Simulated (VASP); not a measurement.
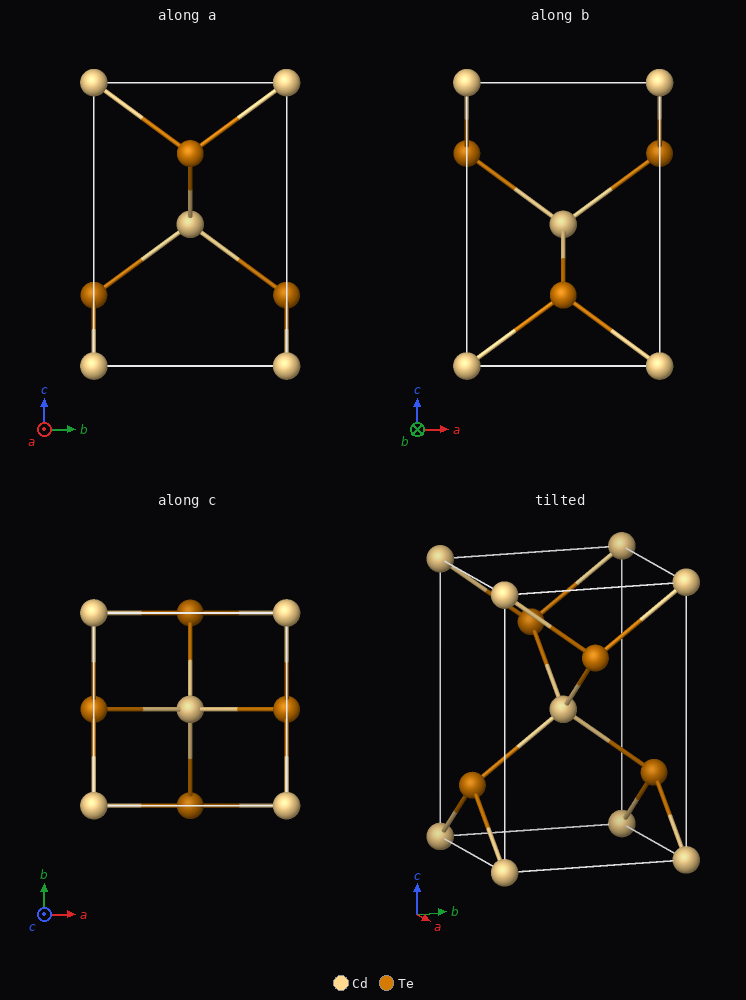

Structure drawing (ball-and-stick), viewed along the a axis, along the b axis, along the c axis and slightly off an axis. The conventional unit cell is outlined; an atom on or near a face, edge or corner is repeated at each equivalent position.

Lattice parameters: a = 4.639 Å, b = 4.639 Å, c = 6.822 Å, α = 90.00°, β = 90.00°, γ = 90.00°. Put a along x and b in the xy plane.

Question: Express the structure as a POSCAR file.

Answer:
```
Cd Te
1.0
     4.639    0.000    0.000
     0.000    4.639    0.000
     0.000    0.000    6.822
Cd Te
2 2
Direct
  0.0000 0.0000 0.0000
  0.5000 0.5000 0.5000
  0.5000 0.0000 0.2500
  0.0000 0.5000 0.7500
```

The structure was taken from a structure type filled with these elements by a generator (whether the compound takes this form wasn't checked). The cell was then strained or its atoms displaced on purpose. An electronic-structure calculation with VASP was run on it.

Time and hardware: the PBE single point behind this (2 atoms in its input) took 38 s of wall time on one MPI rank of Intel Xeon Platinum 8488C. Launch command: `mpirun -np 1 vasp_std`. The host was shared with other jobs, which can slow a run.
